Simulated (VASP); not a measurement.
## ZnSe: a changed input and its effect

System: ZnSe (I-4m2, 2 atoms in the cell).
Method of the first run: DFT, plane waves, PAW, settings varied from a PBE run (VASP 6.6.1).

The structure was built on a prototype by a generator. The geometry comes from this level: r2SCAN (a point of a series of strains). 

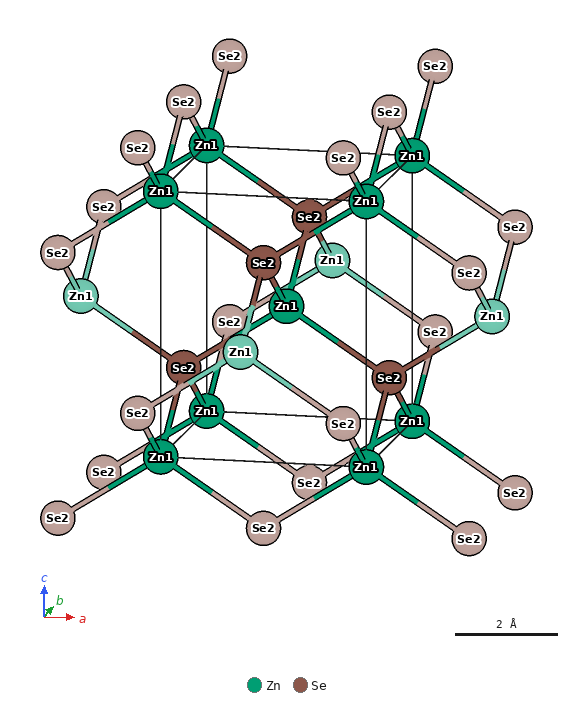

**Figure 1.** The input geometry (ball-and-stick view of the cell 2 times as large as that of the calculation, set on its symmetry axes, seen slightly off an axis; neighbours outside the cell are drawn fainter; atoms are numbered from 1 in the order of the input).

**INCAR, the first run**
```
ENCUT = 520.000000
SIGMA = 0.020000
EDIFF = 1.00e-07
GGA = PE
PREC = Accurate
IBRION = -1
ISIF = 2
ISMEAR = -1
NBANDS = 16
NELM = 120
NSW = 0
LASPH = .TRUE.
LCHARG = .FALSE.
LWAVE = .FALSE.
LREAL = .FALSE.
NELMDL = -8
```

**KPOINTS, the first run**
```
KPOINTS created by Atomic Simulation Environment
0
Gamma
8 8 8
0 0 0
```

**POSCAR, the first run**
```
Zn Se
 1.0000000000000000
     0.0000000000000000    2.9457175117999999    2.6936900735000000
     2.9457175117999999    0.0000000000000000    2.6936900735000000
     2.9457175117999999    2.9457175117999999    0.0000000000000000
 Zn  Se
   1   1
Cartesian
  0.0000000000000000  0.0000000000000000  0.0000000000000000
  1.4728587558999999  1.4728587558999999  1.3468450367500002
```

Launched with:
```bash
mpirun -np 1 vasp_std
```

Hardware: 1 CPU thread, shared host.

**OSZICAR and lines of OUTCAR (the first run)**
```
N       E                     dE             d eps       ncg     rms          rms(c)
DAV:   1     0.849719889276E+02    0.84972E+02   -0.86511E+03  1888   0.127E+03
DAV:   2    -0.860474055210E+00   -0.85832E+02   -0.80411E+02  2152   0.248E+02
DAV:   3    -0.625778640397E+01   -0.53973E+01   -0.53766E+01  2280   0.606E+01
DAV:   4    -0.630145344718E+01   -0.43667E-01   -0.43663E-01  2328   0.583E+00
DAV:   5    -0.630166333735E+01   -0.20989E-03   -0.20989E-03  2392   0.365E-01
DAV:   6    -0.630166518069E+01   -0.18433E-05   -0.18433E-05  2376   0.348E-02
DAV:   7    -0.630166520105E+01   -0.20365E-07   -0.20386E-07  2360   0.334E-03
DAV:   8    -0.630166520137E+01   -0.31696E-09   -0.29353E-09  1936   0.418E-04    0.450E+00
DAV:   9    -0.602644345227E+01    0.27522E+00   -0.53875E-01  2688   0.234E+01    0.346E+00
DAV:  10    -0.600762374262E+01    0.18820E-01   -0.15227E-01  2176   0.345E+00    0.148E+00
DAV:  11    -0.600738341235E+01    0.24033E-03   -0.43309E-03  2528   0.634E-01    0.442E-01
DAV:  12    -0.600762046717E+01   -0.23705E-03   -0.10883E-03  2232   0.251E-01    0.676E-02
DAV:  13    -0.600771677247E+01   -0.96305E-04   -0.15611E-04  2408   0.984E-02    0.180E-02
DAV:  14    -0.600771826382E+01   -0.14913E-05   -0.27545E-05  2128   0.406E-02    0.475E-03
DAV:  15    -0.600771932302E+01   -0.10592E-05   -0.34222E-06  2432   0.117E-02    0.311E-03
DAV:  16    -0.600771941046E+01   -0.87438E-07   -0.57987E-07  2248   0.593E-03
   1 F= -.60077194E+01 E0= -.60077194E+01  d E =-.177942E-10
[... from OUTCAR:]
   NELECT =      18.0000    total number of electrons
 E-fermi :   1.9216
  free  energy   TOTEN  =        -6.0077194105 eV
  energy  without entropy=       -6.0077194104  energy(sigma->0) =       -6.00771941
```

For the second run the input was changed thus:
```diff
-NELMDL = -8
+NELECT = 17.9
```

Predict how the results change.

The total energies belong to different systems, so their difference says nothing on which is more stable or more accurate. The pressure goes from 0.50 to −2.25 GPa. A charged cell is computed with a uniform neutralising background, so its energy and pressure depend on the cell and aren't those of a real crystal. The SCF takes 14 iterations against 16.

**OSZICAR and lines of OUTCAR (the second run)**
```
N       E                     dE             d eps       ncg     rms          rms(c)
DAV:   1     0.839773256588E+02    0.83977E+02   -0.79243E+03  1888   0.118E+03
DAV:   2    -0.101172331557E+01   -0.84989E+02   -0.79530E+02  2152   0.246E+02
DAV:   3    -0.634474188769E+01   -0.53330E+01   -0.53104E+01  2280   0.602E+01
DAV:   4    -0.638813921201E+01   -0.43397E-01   -0.43391E-01  2328   0.580E+00
DAV:   5    -0.638834819684E+01   -0.20898E-03   -0.20898E-03  2392   0.363E-01    0.434E+00
DAV:   6    -0.615051474665E+01    0.23783E+00   -0.55950E-01  2416   0.247E+01    0.343E+00
DAV:   7    -0.613378286992E+01    0.16732E-01   -0.15254E-01  2216   0.397E+00    0.150E+00
DAV:   8    -0.613312631957E+01    0.65655E-03   -0.49290E-03  2472   0.729E-01    0.424E-01
DAV:   9    -0.613328210227E+01   -0.15578E-03   -0.11011E-03  2296   0.272E-01    0.656E-02
DAV:  10    -0.613337078999E+01   -0.88688E-04   -0.21482E-04  2408   0.128E-01    0.217E-02
DAV:  11    -0.613335972361E+01    0.11066E-04   -0.46183E-05  2328   0.619E-02    0.363E-03
DAV:  12    -0.613336072566E+01   -0.10020E-05   -0.52200E-06  2464   0.153E-02    0.225E-03
DAV:  13    -0.613336103903E+01   -0.31337E-06   -0.29131E-07  2344   0.328E-03    0.929E-04
DAV:  14    -0.613336101789E+01    0.21140E-07   -0.36715E-08  1936   0.174E-03
   1 F= -.61333610E+01 E0= -.61329668E+01  d E =-.788473E-03
[... from OUTCAR:]
   NELECT =      17.9000    total number of electrons
 E-fermi :   1.0931
  free  energy   TOTEN  =        -6.1333610179 eV
  energy  without entropy=       -6.1325725445  energy(sigma->0) =       -6.13296678
```

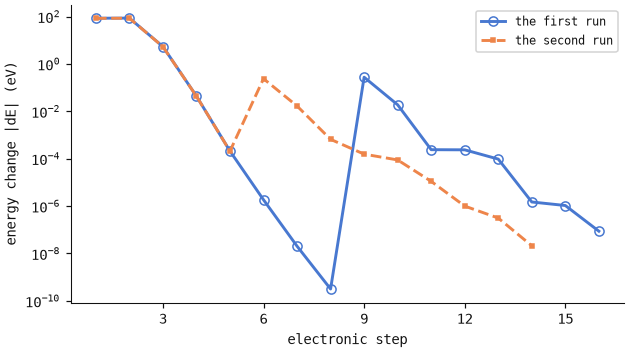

**Figure 2.** Convergence of the two runs: energy change |dE| against the electronic step. The first run takes 16 steps in all, and the second run takes 14.

**The two runs side by side**

| quantity | the first run | the second run |
| --- | --- | --- |
| outcome | converged | converged |
| free energy per atom (eV) | −3.0039 | −3.0667 |
| gap on the mesh (eV) | 0.98 | – |
| pressure (GPa) | 0.50 | −2.25 |
| largest force (eV/Å) | 0.000 | 0.000 |
| SCF iterations | 16 | 14 |
| irreducible k-points | 59 | 59 |

For the second run: These settings are looser than, or depart from, a standard set-up, so the numbers are not reference values for this system.

Of two timed runs behind this (inputs of 2 atoms), the shorter took 46 s of wall time and the longer 50 s, on one MPI rank of Intel Xeon Platinum 8488C. The machines were shared, so the times are rough.
